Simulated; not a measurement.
Co$_{2}$Si

Input

```
crystal:
  lattice:
    - [4.8809145762, 0.0, 0.0]
    - [0.0, 3.7131275833, 0.0]
    - [0.0, 0.0, 7.0386361024]
  atoms:
    - { symbol: Co, position: [0.826800273, 0.75, 0.4352337952], spin: 0.26 }
    - { symbol: Co, position: [0.673199727, 0.25, 0.9352337952], spin: 0.26 }
    - { symbol: Co, position: [0.4638072967, 0.75, 0.7174559757], spin: 0.46 }
    - { symbol: Co, position: [0.0361927033, 0.25, 0.2174559757], spin: 0.46 }
    - { symbol: Co, position: [0.326800273, 0.75, 0.0647662048], spin: 0.26 }
    - { symbol: Co, position: [0.173199727, 0.25, 0.5647662048], spin: 0.26 }
    - { symbol: Co, position: [0.9638072967, 0.75, 0.7825440243], spin: 0.46 }
    - { symbol: Co, position: [0.5361927033, 0.25, 0.2825440243], spin: 0.46 }
    - { symbol: Si, position: [0.7022294063, 0.25, 0.6053462395] }
    - { symbol: Si, position: [0.7977705937, 0.75, 0.1053462395] }
    - { symbol: Si, position: [0.2022294063, 0.25, 0.8946537605] }
    - { symbol: Si, position: [0.2977705937, 0.75, 0.3946537605] }
basis:
  ecutwfc: 420
kpoints:
  mp_grid: { grid: [6, 8, 6] }
  band_path:
    path:
      - [[0.0, 0.0, 0.0], [0.5, 0.0, 0.0], [0.5, 0.5, 0.0], [0.0, 0.5, 0.0], [0.0, 0.0, 0.0], [0.0, 0.0, 0.5], [0.5, 0.0, 0.5], [0.5, 0.5, 0.5], [0.0, 0.5, 0.5], [0.0, 0.0, 0.5]]
      - [[0.5, 0.0, 0.0], [0.5, 0.0, 0.5]]
      - [[0.0, 0.5, 0.0], [0.0, 0.5, 0.5]]
      - [[0.5, 0.5, 0.0], [0.5, 0.5, 0.5]]
    npoints: 10
hamiltonian:
  xc: pbe
scf:
  occupations: { method: gaussian, width: 0.1 }
  n_extra_bands: 30
output:
  forces: true
  stress: true
  eigenvalues: true
  populations: true
  dos: { projected: true, de: 0.02, nscf_kmesh: { grid: [8, 10, 8] } }
  bader: false
  write_density: true
  write_potential: true
  elf: true
  volumetric_format: npy
magnetization:
  spin_polarized: true
checkpoint:
  read: start.run
  write: ck
  compress: false
  write_wavefunctions: false
  write_every: 100000
```

Command:

```sh
dft run input.yaml --threads 1 --pin off --max-ram 2560MiB --backend cpu --events-out ev --progress --plain --runs-dir out
```

Below, planes, directions and counts refer to the conventional cell (a = 4.88 Å, b = 3.71 Å, c = 7.04 Å, α = 90.00°, β = 90.00°, γ = 90.00°).

Space group Pnma; a generated structure, not necessarily the stable one; spin-polarised.

These are results of an electronic-structure code, DFT PBE, scalar-relativistic, plane waves, PAW, not measurements.

Q: Predict the valence pseudo-density, electron localisation function and spin density between the atoms.

A: Co–Si (2.29 Å): ρ at the midpoint is about 0.49 e/Å³; the ELF peaks at about 0.65 in the valence shell of Si, 0.9 Å from its nucleus, and is about 0.45 at the midpoint.
Co–Si (2.41 Å): the density is about 0.41 e/Å³ at the midpoint; the ELF peaks at about 0.65 in the valence shell of Si, 0.9 Å from its nucleus, and is about 0.45 at the midpoint.
Co–Si (2.58 Å): the density is about 0.32 e/Å³ at the midpoint; the ELF peaks at about 0.60 in the valence shell of Si, 0.9 Å from its nucleus, and is about 0.35 at the midpoint.
The largest spin moments sit on Co: +0.4 μB (×4) in one cell of 12 atoms: parallel main moments (a ferromagnetic arrangement) in this solution. The cell of the calculation (12 atoms) carries 2.4 μB of net spin moment.

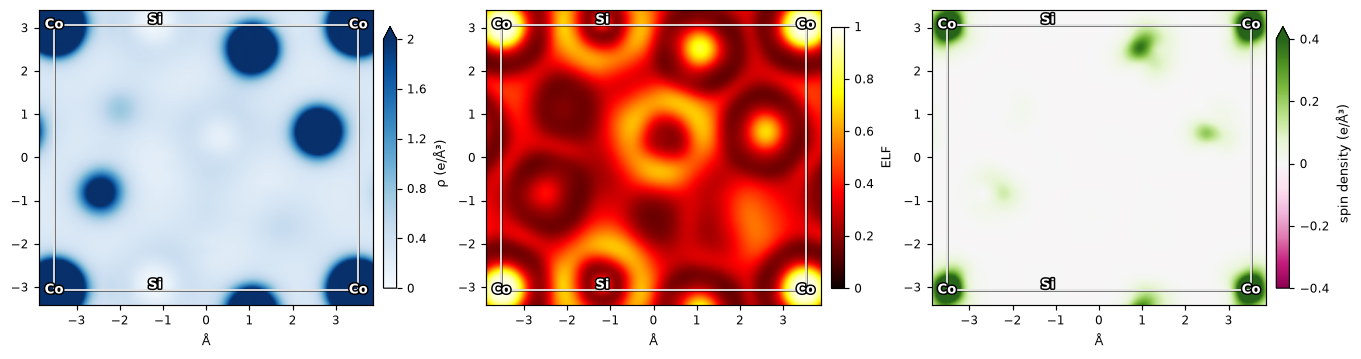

Computed valence pseudo-density, electron localisation function and spin density on the (110) plane of the conventional cell, in this order. Atoms just off the plane (Co, 0.4 Å away and Si, 0.4 Å away) can leave unmarked features too.

The density is the valence pseudo-density of a PAW calculation; it isn't the true density close to the nuclei.

Run time: the run behind this (12 atoms in its input, 3 SCF iterations) took 10 min (wall time) on one thread of Arm Neoverse V2, with a peak memory of 1.7 GiB. The host was shared, so the time is rough. The program was a development build.
